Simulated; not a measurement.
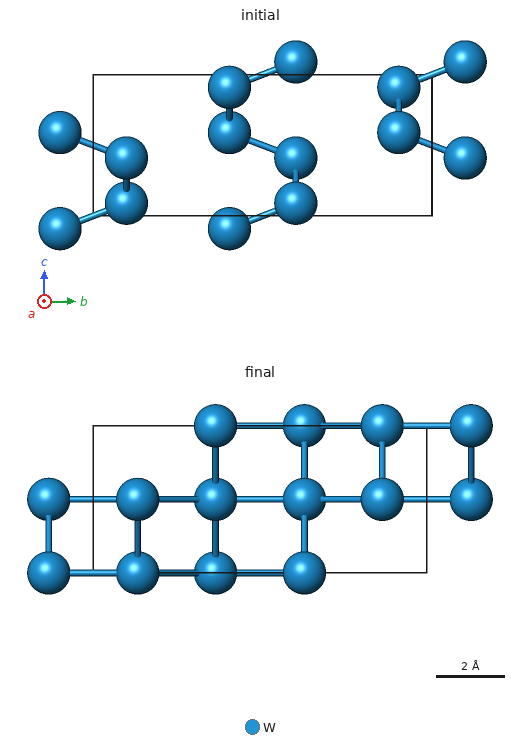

The structure of crystalline W (built on the black phosphorus_64 type) (coarse preliminary run) before (top) and after (bottom) a relaxation, at one scale.

The picture is a ball-and-stick view of the conventional cell (2 times the calculation's cell), seen along the a axis. Lengths and directions refer to the drawn axes.

Case: black phosphorus type (Cmce, No. 64).

All numbers below come from an electronic-structure code, DFT PBEsol, scalar-relativistic, plane waves, PAW. Set-up: plane-wave cutoff 420 eV; k-point mesh 6 × 6 × 4; occupations gaussian; smearing width 0.1 eV; no spin polarisation; cell and atoms relaxed; force threshold 0.04 eV/Å; at most 70 steps.

> Describe what moved and what it gained.

Over 6 accepted moves (7 points after the start) the energy falls by 17.447 eV per cell of the calculation. The largest force component goes from 13 to 0.0026 eV/Å. Pressure: 114.72 GPa at the start and 0.05 GPa at the end. At 1 point the geometry stayed and the basis and grid were re-selected for the new cell (energy shift of 0.1 meV per cell of the calculation at most each time). The largest moves relative to the cell, 0.53 Å, are those of W atoms. The volume changes by −0.9 %, with a 3.167 → 3.062 Å (−3.3 %), b 10.045 → 9.889 Å (−1.6 %), c 4.190 → 4.363 Å (+4.1 %). Among the contacts that change: W–W 3.522 → 2.770 Å, W–W 3.260 → 2.665 Å, W–W 2.075 → 2.665 Å, W–W 2.108 → 2.636 Å. New bonds form: W–W (3.26 → 2.67 Å), W–W (3.52 → 2.77 Å). Among the angles between lasting bonds that change: W–W–W 99.5° → 70.1°, W–W–W 103.4° → 90.0°. The space group (tolerance 0.01 Å) goes from Cmce (No. 64) to Fmmm (No. 69).

Limits of the set-up: the k-point mesh is coarse for a cell with partly filled bands.

Run time: the PBEsol cell relaxation behind this (4 atoms in its input) took 61 s of wall time on one thread (processor not recorded). The program was a development build.
